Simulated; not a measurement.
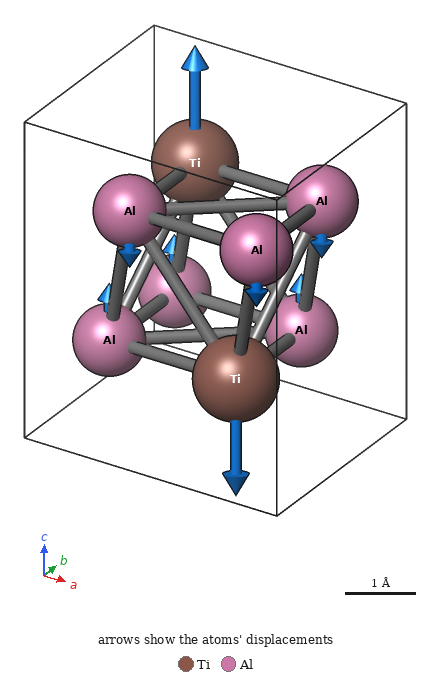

The lowest optical mode of crystalline TiAl$_{3}$ (a generated structure), space group P6₃/mmc (No. 194), at the zone centre. The blue arrows are the displacements of the atoms (eigenvector over the root of the mass), of arbitrary overall length and sign. Style: ball-and-stick. Shown: the cell of the calculation, slightly off an axis.

These are results of DFT PBE, scalar-relativistic, plane waves, PAW, not measurements. Settings: plane-wave cutoff 420 eV; k-point mesh 12 × 12 × 8; occupations fermi dirac; smearing width 0.15 eV; no spin polarisation.

The frequencies depend somewhat on the k-mesh and the smearing.

Q: Is the structure stable against all modes at this point?

A: Yes: this softest mode has a real frequency, and so have all others here. That speaks for this wave vector alone: the rest of the zone isn't judged here. This is the B₁g mode at 118 cm⁻¹, the lowest optical level, silent by symmetry (neither infrared- nor Raman-active). All motion is along c; atoms of one kind move against one another, with no net shift of any sublattice; the kinetic energy is shared as Ti 83 %, Al 17 %.

Run time: the PBE phonon run behind this took 11 min of wall time on 4 threads of AMD EPYC 7R43 (Zen 3), with a peak memory of 3.4 GiB. Launch command: `dft run input.yaml --threads 4 --pin off --max-ram 8192MiB --backend cpu --events-out ev --progress --plain --runs-dir out`. The host was shared, so the time is rough. The program was a development build.
